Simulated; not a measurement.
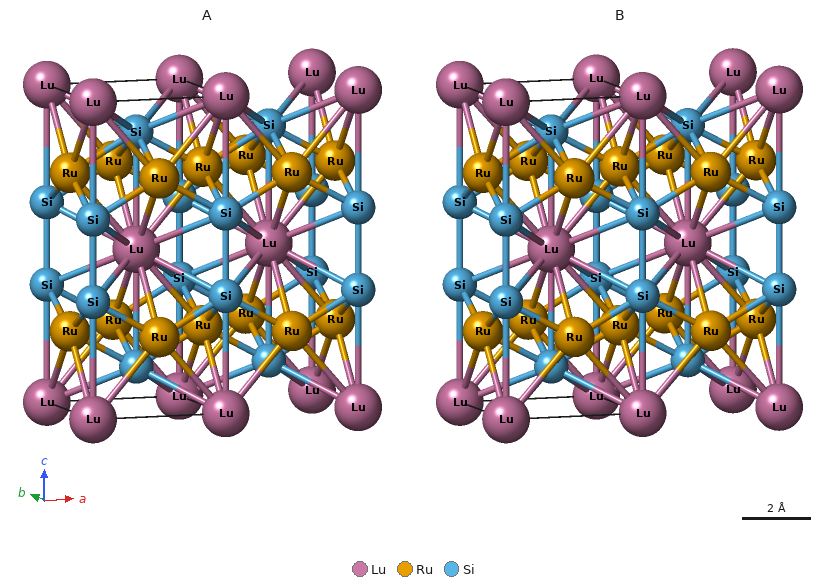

Two geometries of a crystal of LuSi$_{2}$Ru$_{2}$ (built on the ThCr2Si2 type): one is the relaxed structure, the other was perturbed away from it. The picture is a ball-and-stick view of the conventional cell (2 times the calculation's cell), repeated 2 × 1 × 1 with one cell outlined, seen slightly off an axis. Lengths and directions refer to the drawn axes.

The calculation used an electronic-structure code, DFT PBE, scalar-relativistic, plane waves, PAW. (plane-wave cutoff 420 eV; k-point mesh 10 × 10 × 10; occupations gaussian; smearing width 0.05 eV; no spin polarisation)

Which one is perturbed?

Answer. Structure B is the perturbed one. The cell is strained by +3.0 % along a and none across it (volume +3.0 %), the atoms keeping their fractional coordinates. No relaxation follows. It costs 13.8 meV per atom. Pressure: 0.0 GPa before, −4.9 GPa after. The principal stresses (compression positive) are −2.9 GPa along c, −3.1 GPa along b, −8.6 GPa along a. The largest forces, 0.27 eV/Å, act on 2 Si atoms of the calculation's cell. It is metallic before and after. Some distances before and after: Ru–Si 2.370 → 2.370 to 2.425 Å, Lu–Ru 3.152 → 3.152 to 3.194 Å, Lu–Si 3.187 → 3.228 Å. The space group (tolerance 0.01 Å) goes from I4/mmm (No. 139) to Immm (No. 71).

Wall-clock times with 5 atoms in the input: PBE single point, 9 s; PBE cell relaxation, 57 s. They ran on 4 threads of Arm Neoverse V2. Launch command: `dft run input.yaml --threads 4 --pin off --max-ram 8192MiB --backend cpu --events-out ev --progress --plain --runs-dir out`. The times give a sense of scale, and aren't a controlled comparison. The hosts were shared, and the program was a development build.
